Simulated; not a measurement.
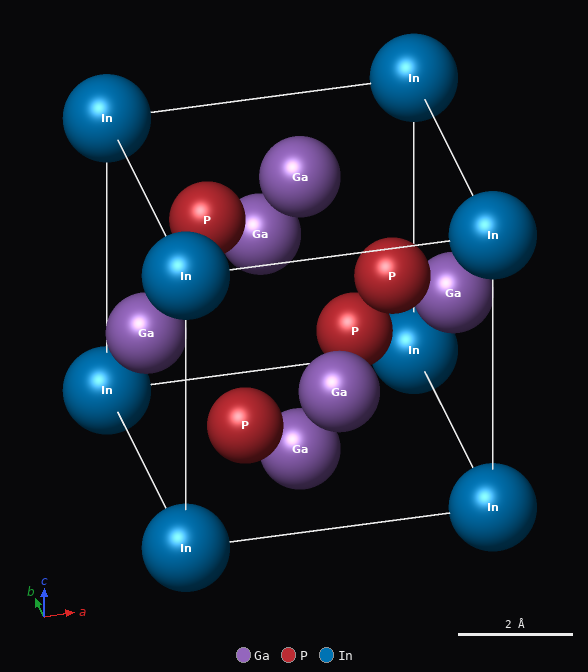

We look at a spheres-only model of the crystal from a general direction. The lines enclose the conventional unit cell; boundary atoms appear with their images.

InGa3P4, space group P-43m (No. 215), a = 5.57 Å, b = 5.57 Å, c = 5.57 Å, α = 90.00°, β = 90.00°, γ = 90.00°.

Method used: DFT, r2SCAN, plane waves, PAW. It ran with an energy cutoff of 500 eV, a 4×4×4 k-point grid, no spin polarisation.

### Does it come out as a metal, or with a gap?

A semiconductor at this level, with a gap of 1.60 eV, direct.

### What is the electronic dielectric constant?

ε∞ averages 9.6.

The structure comes from a structure type filled with these elements by a generator (whether the compound takes this form wasn't checked). Earlier steps of the study, as a rule a relaxation of our own, may have changed the cell and positions, so they can lie some per cent off the listed ones. A calculation with the program used it as input.

Time and hardware: the run behind this (8 atoms in its input) took 1.9 min on 4 threads of Arm Neoverse V1, with a peak memory of 2.2 GiB. The host was shared with other jobs. The program was a development build.
